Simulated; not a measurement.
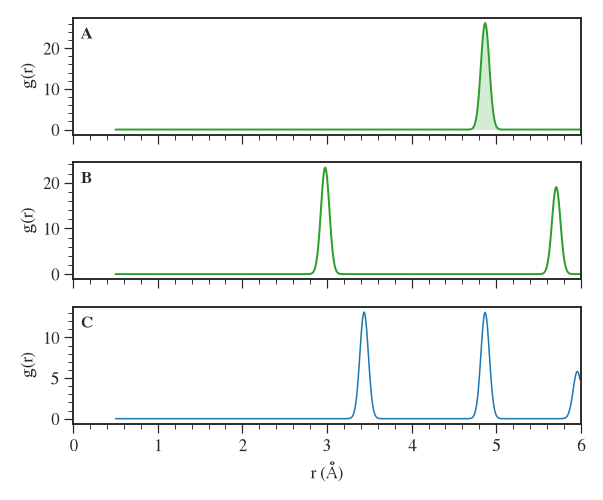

Calculated partial radial distribution functions of TiTe2, each distance broadened by a Gaussian of σ = 0.05 Å. It is based on coordinates from a relaxation with the program, DFT, PBE, PAW with the program's default frozen-core files, scalar-relativistic; the starting structure was generated, so it need not be a known form of this composition.

```xyz
12
Lattice="6.8841 0.0000 0.0000 0.0000 6.8841 0.0000 0.0000 0.0000 6.8841" Properties=species:S:1:pos:R:3 pbc="T T T"
Ti    0.0000    0.0000    0.0000
Te    1.7210    5.1631    5.1631
Te    1.7210    1.7210    5.1631
Ti    0.0000    3.4421    3.4421
Te    1.7210    1.7210    1.7210
Te    1.7210    5.1631    1.7210
Ti    3.4421    0.0000    3.4421
Te    5.1631    5.1631    1.7210
Te    5.1631    1.7210    1.7210
Ti    3.4421    3.4421    0.0000
Te    5.1631    1.7210    5.1631
Te    5.1631    5.1631    5.1631
```

Which pair of elements belongs to which panel?

panel A is Ti–Ti (first distance 4.87 Å); panel B is Ti–Te (first distance 2.98 Å); panel C is Te–Te (first distance 3.44 Å).

Give the first two coordination shells of each pair (distances closer than 0.12 Å counted as one shell; neighbours averaged over all atoms of the first element).

```
 pair  first shell (Å)  neighbours in it  second shell (Å)  neighbours in the second
Ti–Ti             4.87      12 Ti per Ti  beyond the range                         –
Ti–Te             2.98       8 Te per Ti              5.71                        24
Te–Te             3.44       6 Te per Te              4.87                        12
```

Run time: the run behind this (3 atoms in its input) took 35 s (wall time) on one thread of Arm Neoverse V1, with a peak memory of 0.41 GiB. The command was `dft run input.yaml --threads 1 --pin off --max-ram 3072MiB --backend cpu --events-out ev --progress --plain --runs-dir out`. The host was shared, and the program was a development build.
